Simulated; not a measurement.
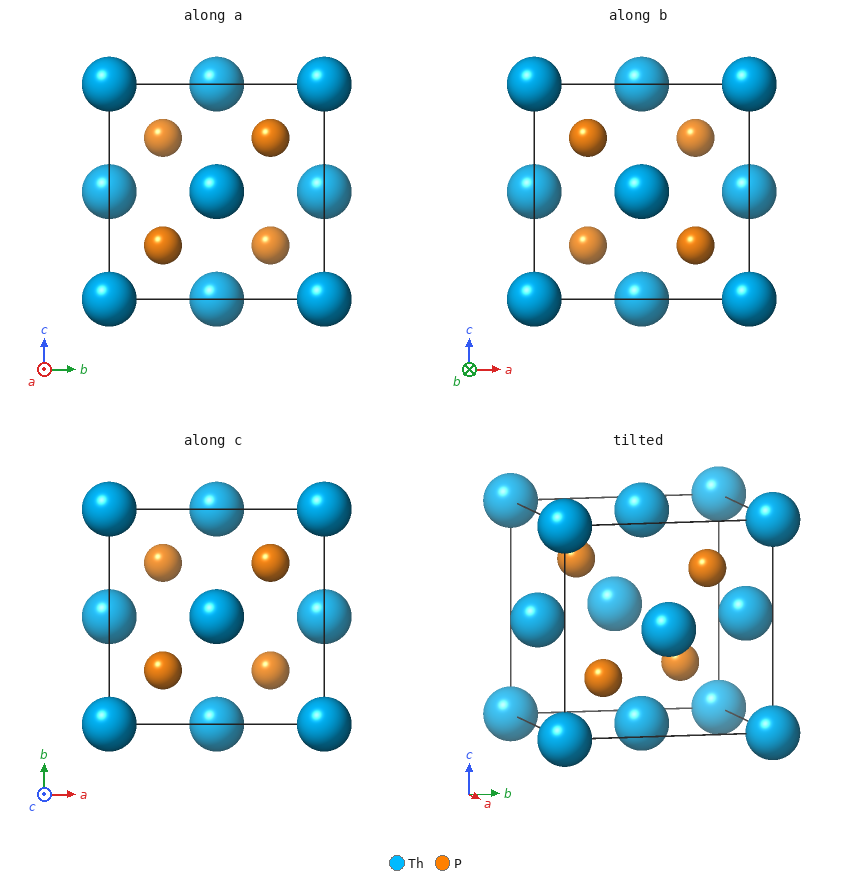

The figure gives a spheres-only picture of the atoms, viewed along the a axis, along the b axis, along the c axis and slightly off an axis. Atoms at the boundary of the conventional unit cell (the box) are drawn once for each face, edge or corner they touch.

Lattice parameters: a = 6.4529 Å, b = 6.4529 Å, c = 6.4529 Å, α = 90.000°, β = 90.000°, γ = 90.000°.

Q: Write down what is shown as a CIF in P1 with every atom of the cell.

A:
```cif
data_structure
_symmetry_space_group_name_H-M 'P 1'
_symmetry_Int_Tables_number 1
_cell_length_a 6.4529
_cell_length_b 6.4529
_cell_length_c 6.4529
_cell_angle_alpha 90.000
_cell_angle_beta 90.000
_cell_angle_gamma 90.000
_cell_volume 268.70
loop_
_atom_site_label
_atom_site_type_symbol
_atom_site_fract_x
_atom_site_fract_y
_atom_site_fract_z
_atom_site_occupancy
Th1 Th 0.0000 0.0000 0.0000 1
P1 P 0.2500 0.2500 0.7500 1
Th2 Th 0.0000 0.5000 0.5000 1
P2 P 0.2500 0.7500 0.2500 1
Th3 Th 0.5000 0.0000 0.5000 1
P3 P 0.7500 0.2500 0.2500 1
Th4 Th 0.5000 0.5000 0.0000 1
P4 P 0.7500 0.7500 0.7500 1
```

The starting point was a structure type filled with these elements by a generator (whether the compound takes this form wasn't checked). Earlier steps of the study may have refined or changed the cell and positions. It was the input of a calculation with the program.

Timing: the PBE single point behind this (2 atoms in its input) took 2.7 s (wall time) on 2 threads (processor not recorded). The program was a development build.
